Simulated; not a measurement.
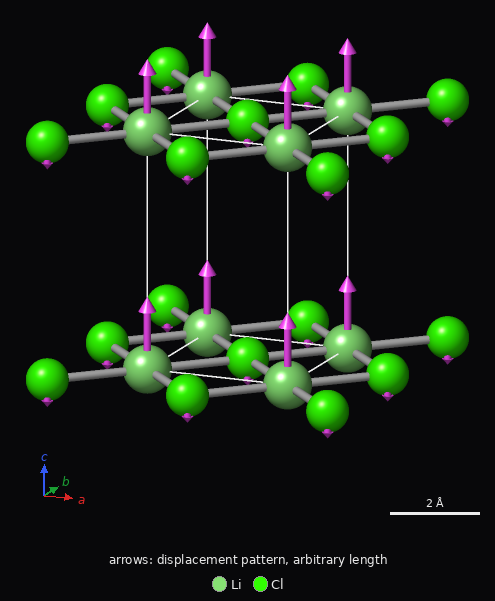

The lowest optical mode of a crystal of LiCl (a generated structure), space group P4/mmm (No. 123), at the zone centre. Displacements are drawn as pink arrows; their common scale and sign are arbitrary. A ball-and-stick model of the cell of the calculation, seen from a free direction.

These are results of DFT PBE, scalar-relativistic, plane waves, PAW, not measurements. Set-up: plane-wave cutoff 420 eV; k-point mesh 8 × 8 × 4; occupations fixed; no spin polarisation.

Frequencies are those without the non-analytic (LO–TO) term.

Is this crystal at a minimum with respect to the drawn distortion?

Answer. Yes: this softest mode has a real frequency, and so have all others here. That speaks for this wave vector alone: the rest of the zone isn't judged here. This is the A₂u mode at 179 cm⁻¹, the lowest optical level, infrared-active by symmetry. The Li sublattice moves against the Cl sublattice, along c; the Cl–Li bond lengths don't change to first order, so for these it is a bending, tilting or sliding motion; the kinetic energy is shared as Li 84 %, Cl 16 %. Its infrared intensity is 1 (D/Å)²/amu.

Time and hardware: the PBE phonon run behind this took 4.1 min of wall time on one thread of Arm Neoverse V1, with a peak memory of 0.59 GiB. The command was `dft run input.yaml --threads 1 --pin off --max-ram 2048MiB --backend cpu --events-out ev --progress --plain --runs-dir out`. The host was shared, and the program was a development build.
